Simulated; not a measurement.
Ag2P2PbO7

Input file:

```
crystal:
  lattice:
    - [5.502, 0.0, 0.0]
    - [-2.4748632211, 6.5564560577, 0.0]
    - [-0.6796327496, -3.3210474698, 9.4270391443]
  atoms:
    - { symbol: Ag, position: [0.0875531643, 0.767369675, 0.0238701799] }
    - { symbol: Ag, position: [0.9124468357, 0.232630325, 0.9761298201] }
    - { symbol: Ag, position: [0.6636166174, 0.8990765613, 0.1998424653] }
    - { symbol: Ag, position: [0.3363833826, 0.1009234387, 0.8001575347] }
    - { symbol: P, position: [0.5089581212, 0.6331652665, 0.8362969403] }
    - { symbol: P, position: [0.4910418788, 0.3668347335, 0.1637030597] }
    - { symbol: P, position: [0.732978557, 0.8481634567, 0.6330576089] }
    - { symbol: P, position: [0.267021443, 0.1518365433, 0.3669423911] }
    - { symbol: Pb, position: [0.1424862606, 0.6321761123, 0.3726763951] }
    - { symbol: Pb, position: [0.8575137394, 0.3678238877, 0.6273236049] }
    - { symbol: O, position: [0.9749571717, 0.7924668546, 0.6582887033] }
    - { symbol: O, position: [0.0250428283, 0.2075331454, 0.3417112967] }
    - { symbol: O, position: [0.6279743729, 0.4588729582, 0.8122301419] }
    - { symbol: O, position: [0.3720256271, 0.5411270418, 0.1877698581] }
    - { symbol: O, position: [0.6855098968, 0.8410690281, 0.9556519928] }
    - { symbol: O, position: [0.3144901032, 0.1589309719, 0.0443480072] }
    - { symbol: O, position: [0.6244691921, 0.8001388776, 0.4783409945] }
    - { symbol: O, position: [0.3755308079, 0.1998611224, 0.5216590055] }
    - { symbol: O, position: [0.4926565259, 0.6903962466, 0.6886774716] }
    - { symbol: O, position: [0.5073434741, 0.3096037534, 0.3113225284] }
    - { symbol: O, position: [0.2168123399, 0.5429813554, 0.8500863853] }
    - { symbol: O, position: [0.7831876601, 0.4570186446, 0.1499136147] }
    - { symbol: O, position: [0.7805632188, 0.0824799101, 0.7256831143] }
    - { symbol: O, position: [0.2194367812, 0.9175200899, 0.2743168857] }
kpoints:
  mp_grid: { grid: [5, 4, 3] }
scf:
  occupations: { method: fermi_dirac, width: 0.02 }
hamiltonian:
  xc: r2scan
  pseudopotentials: { kind: paw }
output:
  forces: true
  stress: true
  populations: true
  efg: { quadrupole_moments_barn: { O: -0.02558 }, contact_densities: true }
  write_density: true
  write_potential: true
  elf: true
  volumetric_format: npy
```

Command:

```sh
dft run input.yaml --threads 4 --pin off --max-ram 8192MiB --backend cpu --events-out ev --progress --plain --runs-dir out
```

Below, planes, directions and counts refer to the conventional cell (a = 5.50 Å, b = 7.01 Å, c = 10.02 Å, α = 106.63°, β = 93.89°, γ = 110.68°).

Space group P-1; not relaxed (largest force 0.7 eV/Å); computed pressure about −3 GPa in this cell.

Theory: DFT, r2SCAN, plane-wave PAW, default files, scalar-relativistic.

Core electrons are frozen (PAW), and the valence fields are smoothed inside the atomic spheres.

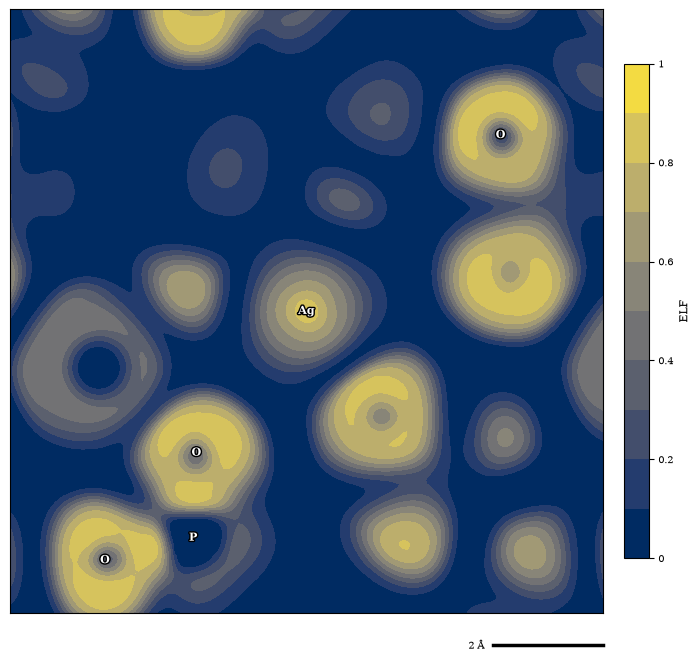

Figure 1. ELF on the (110) plane of the conventional cell.

### Read the bonding off the picture.

Atoms in the plane: Ag, P and O. Atoms just off the plane (P, 0.9 Å away, Pb, 0.3 Å away and O, 0.3 Å away) can leave unmarked features too. P–O (1.55 Å): the ELF peaks at about 0.85 between the atoms (a polar covalent bond). P–O (1.64 Å): the ELF peaks at about 0.85 between the atoms, as expected for a polar covalent bond. The ELF also peaks beside O, away from the bonds: lone-pair regions. The features right at Ag lie inside the PAW spheres, where the map follows smoothed inner orbitals and isn't to be read closely.

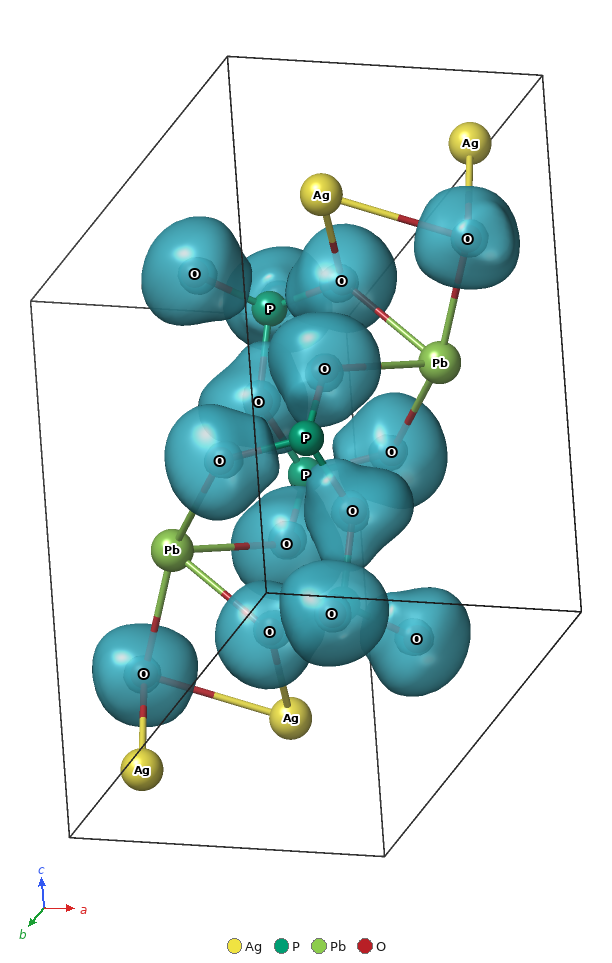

Figure 2. Isosurface of the electron localisation function at 0.65 (cyan), seen at an oblique angle. Core shells and regions of very low density are left out. Sticks mark near contacts.

### Identify the bonds, lone pairs and shells in this picture.

The surface consists of 14 regions on O in which the atom's valence shell and bonds are merged, counted in one cell of 24 atoms. Any copies at cell faces, edges or corners count once.


P–O (1.52 Å): the ELF peaks at about 0.85 between the atoms; a polar covalent bond. Ag–O (2.32 Å): the ELF is about 0.10 at the midpoint (no localised pair shows between them).

### Metal or insulator at this level of theory?

It is gapped, with a Kohn–Sham gap of 2.9 eV at the computed k-points (the band edges may lie off the mesh, which would make the gap smaller).

Timing: the run behind this (24 atoms in its input) took 70 s of wall time on 4 threads of Arm Neoverse V2. The host was shared, and the program was a development build.
